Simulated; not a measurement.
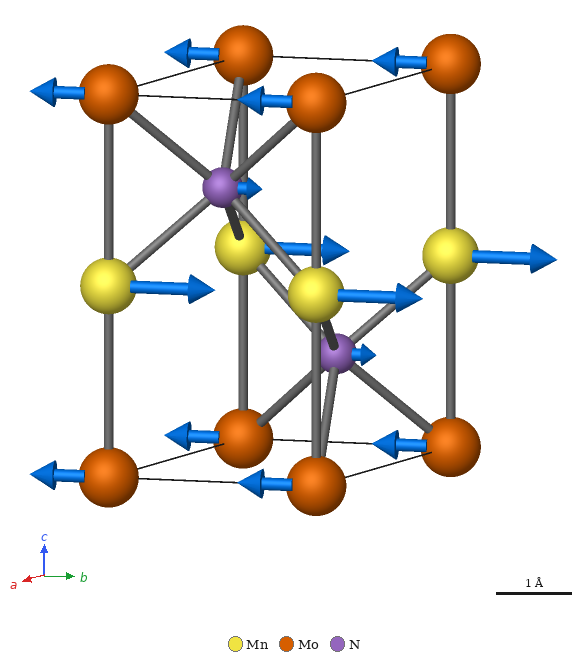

The lowest optical mode of solid MnMoN₂ (a generated structure), space group P-3m1 (No. 164), at the zone centre. The blue arrows are the displacements of the atoms (eigenvector over the root of the mass), of arbitrary overall length and sign. Style: ball-and-stick. Shown: the cell of the calculation, from a free direction.

Theory: DFT PBE, scalar-relativistic, plane waves, PAW. Settings: plane-wave cutoff 420 eV; k-point mesh 18 × 18 × 10; occupations gaussian; smearing width 0.2 eV; collinear spin.

The frequencies depend somewhat on the k-mesh and the smearing.

Is this crystal at a minimum with respect to the drawn distortion?

Answer. Yes: this softest mode has a real frequency, and so have all others here. That speaks for this wave vector alone: the rest of the zone wasn't checked in this run. This is the E_u mode (doubly degenerate; one member of the set is drawn) at 174 cm⁻¹, the lowest optical level, infrared-active by symmetry. The Mn and N sublattices move against the Mo sublattice, along b; the kinetic energy is shared as Mn 56 %, Mo 42 %, N 2 %. The crystal is a metal, so free carriers screen the infrared response.

Run time: the PBE phonon run behind this needed 20 min of wall time on one thread of AMD EPYC 9R45 (Zen 5), with a peak memory of 1.9 GiB. Command: `dft run input.yaml --threads 1 --pin off --max-ram 2560MiB --backend cpu --events-out ev --progress --plain --runs-dir out`. The host was shared with other jobs. The program was a development build.
